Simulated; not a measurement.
Consider Te$_{2}$Mo.

```yaml
crystal:
  lattice:
    - [6.62966, 0.00000, 0.00000]
    - [0.00000, 6.62966, 0.00000]
    - [0.00000, 0.00000, 6.62966]
  atoms:
    - { symbol: Mo, position: [0.00000, 0.00000, 0.00000] }
    - { symbol: Mo, position: [0.50000, 0.50000, 0.00000] }
    - { symbol: Mo, position: [0.50000, 0.00000, 0.50000] }
    - { symbol: Mo, position: [0.00000, 0.50000, 0.50000] }
    - { symbol: Te, position: [0.25000, 0.25000, 0.25000] }
    - { symbol: Te, position: [0.75000, 0.75000, 0.25000] }
    - { symbol: Te, position: [0.75000, 0.25000, 0.75000] }
    - { symbol: Te, position: [0.25000, 0.75000, 0.75000] }
    - { symbol: Te, position: [0.75000, 0.25000, 0.25000] }
    - { symbol: Te, position: [0.25000, 0.75000, 0.25000] }
    - { symbol: Te, position: [0.25000, 0.25000, 0.75000] }
    - { symbol: Te, position: [0.75000, 0.75000, 0.75000] }
```

Space group Fm-3m; started from the fluorite prototype, which need not be the ambient phase; computed without spin polarisation.

Computed with DFT, PBE, plane waves, PAW.

**What will maps of the valence pseudo-density and electron localisation function show?**

Te–Mo (2.87 Å): ρ at the midpoint is about 0.35 e/Å³; the ELF peaks at about 0.65 between the atoms.

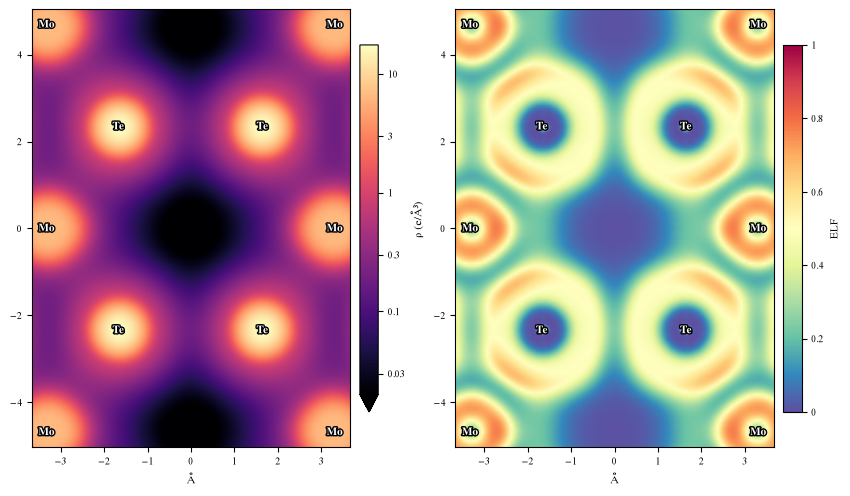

Computed valence pseudo-density and electron localisation function on the (110) plane of the conventional cell, in this order. 

Core electrons are frozen (PAW), and the valence fields are smoothed inside the atomic spheres.

The PBE band structure behind this (3 atoms in its input) took 2.6 s of wall time on 2 threads of Arm Neoverse V1. The command was `dft run input.yaml --threads 2 --pin off --max-ram 2211MiB --backend cpu --events-out ev --progress --plain --runs-dir out`. The host was shared, and the program was a development build.
